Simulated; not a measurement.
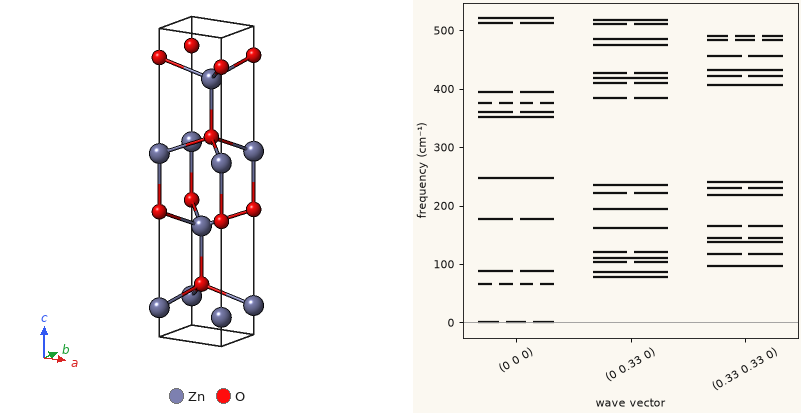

Method: harmonic phonon frequencies at the irreducible points of a q mesh with atoms at rest in the given cell, q in fractions of the reciprocal cell vectors, no long-range term at q = 0, imaginary frequencies are negative, the first points where there are many; plane waves with PAW datasets. Level: PBE, no spin polarisation.

- wave cutoff: 420 eV
- k mesh: 12×12×4
- occupations: fixed
- pressure: 0 GPa
- phonon method: linear response
- q mesh: 3×3×1

The given structure:
```xyz
8
Lattice="3.2718 0.0000 0.0000 -1.6359 2.8335 0.0000 0.0000 0.0000 10.6300" Properties=species:S:1:pos:R:3 pbc="T T T"
Zn    1.6359    0.9445    8.9728
Zn    0.0000    1.8890    3.6578
Zn    0.0000    0.0000    6.3175
Zn    0.0000    0.0000    1.0025
O     1.6359    0.9445    6.9724
O     0.0000    1.8890    1.6574
O     0.0000    0.0000    4.3123
O     0.0000    0.0000    9.6273
```

Caption: Phonon frequencies at several wave vectors (in fractions of the reciprocal vectors of the given cell) for ZnO, space group P6_3mc (No. 186) (cell built by us, not taken from a database). Imaginary frequencies are drawn as negative. The cell is drawn beside the plot.

No frequency is imaginary, so the structure is stable to these displacements at the wave vectors computed. The highest mode among the wave vectors computed lies at 520.1 cm⁻¹, at (0 0 0) (at the zone centre itself the field of polar modes is left out).

Caveats: response not fully shown to be converged on the k mesh.

The PBE phonon run behind this took 9.7 min on 4 threads of AMD EPYC 9R45 (Zen 5), with a peak memory of 3.4 GiB. The command was `dft run input.yaml --threads 4 --pin off --max-ram 8192MiB --backend cpu --events-out ev --progress --plain --runs-dir out`. The host was shared, and the program was a development build.
